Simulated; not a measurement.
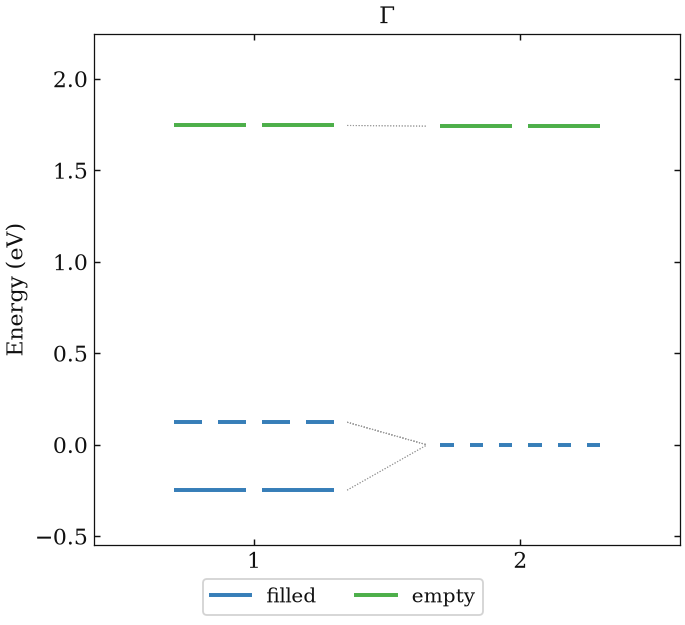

Levels at Γ, each bar one state with spin counted. Zero is the valence top without spin-orbit coupling, and the two sets are aligned on the mean of the six top valence states at Γ.

System: zincblende ZnSe, space group F-43m, 2 atoms in the primitive cell, relaxed with r2SCAN, then under +1 % hydrostatic strain; cubic a = 5.721 Å. Run without spin-orbit coupling: r2SCAN, built-in PAW set, 8×8×8 k mesh, 500 eV cutoff, fixed occupations. Run with it: r2SCAN, built-in PAW set, 8×8×8 k mesh, 500 eV cutoff, Fermi-Dirac smearing of 0.02 eV. Neither carries moments.

> Which column includes spin-orbit coupling?

Column 1: it splits levels that are degenerate in column 2.

> How does spin-orbit coupling split the valence top at Γ?

The threefold valence top at Γ (six states with spin) splits into a fourfold level on top and a twofold one 0.37 eV below it, the split-off level.

> What happens to the direct gaps?

The vertical gap goes from 1.74 to 1.62 eV at Γ. A third of the splitting is 0.12 eV, which accounts for the change at Γ: the fourfold level rises by about that much.

> And the smallest gap over all k points computed?

It narrows from 1.74 eV (valence top at Γ, conduction bottom at Γ) to 1.62 eV.

The PAW data sets were made with another functional. LDA, GGA and most meta-GGA functionals understate gaps.

Run times: of two timed runs behind this (inputs of 2 atoms), the shorter needed 3 s of wall time and the longer 19 s, on 2 threads of AMD EPYC 7R13 (Zen 3), plus one NVIDIA H100 GPU for one of the runs. For example: r2SCAN single point, 3 s on 2 threads. The hosts were shared with other jobs. The program was a development build.
